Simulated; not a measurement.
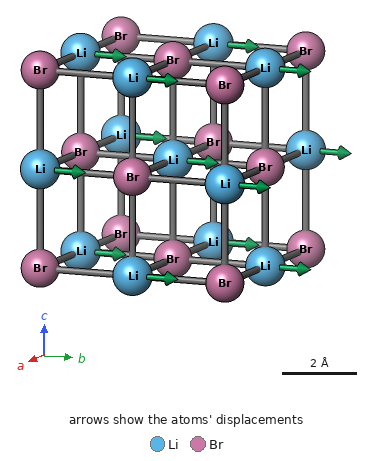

One vibrational mode of solid LiBr (a generated structure) at the zone centre. The green arrows give the relative displacements of the atoms. A ball-and-stick model of the conventional cell (4 times the calculation's cell), seen slightly off an axis. Lengths and directions refer to the drawn axes.

The calculation used an electronic-structure code, DFT PBE, scalar-relativistic, plane waves, PAW.

Input
```yaml
crystal:
  lattice:
    - [0.0, 2.7556943316, 2.7556943316]
    - [2.7556943316, 0.0, 2.7556943316]
    - [2.7556943316, 2.7556943316, 0.0]
  atoms:
    - { symbol: Li, position: [0.5, 0.5, 0.5] }
    - { symbol: Br, position: [0.0, 0.0, 0.0] }
basis:
  ecutwfc: 420
kpoints:
  mp_grid: { grid: [8, 8, 8] }
hamiltonian:
  xc: pbe
scf:
  occupations: { method: fixed }
output:
  eigenvalues: true
phonons:
  method: dfpt
  dielectric: true
  rigid_motions: translations
  eigenvectors: true
  qmesh: [4, 4, 4]
  temperatures: { t_max: 1000, t_step: 100 }
  qpath:
    path:
      - [[0.0, 0.0, 0.0], [0.5, 0.0, 0.5], [0.625, 0.25, 0.625]]
      - [[0.375, 0.375, 0.75], [0.0, 0.0, 0.0], [0.5, 0.5, 0.5], [0.5, 0.25, 0.75], [0.5, 0.0, 0.5]]
    npoints: 8
```

Command:
```bash
dft run input.yaml --threads 1 --pin off --max-ram 2560MiB --backend cpu --events-out ev --progress --plain --runs-dir out
```

Frequencies are those without the non-analytic (LO–TO) term.

Describe the mode and give its frequency.

Answer. This is the T₁u mode (triply degenerate; one member of the set is drawn) at 4.22 THz, the only optical level, infrared-active by symmetry. The Li sublattice moves against the Br sublattice, along b; it stretches short Br–Li bonds (2.76 Å); the kinetic energy is shared as Li 92 %, Br 8 %. Its infrared intensity is 17 (D/Å)²/amu for the set. The value is the transverse one; the longitudinal partner lies at 321 cm⁻¹.

The PBE phonon run behind this needed 2.1 min of wall time on one thread of Arm Neoverse V2, with a peak memory of 0.67 GiB. The host was shared, so the time is rough. The program was a development build.
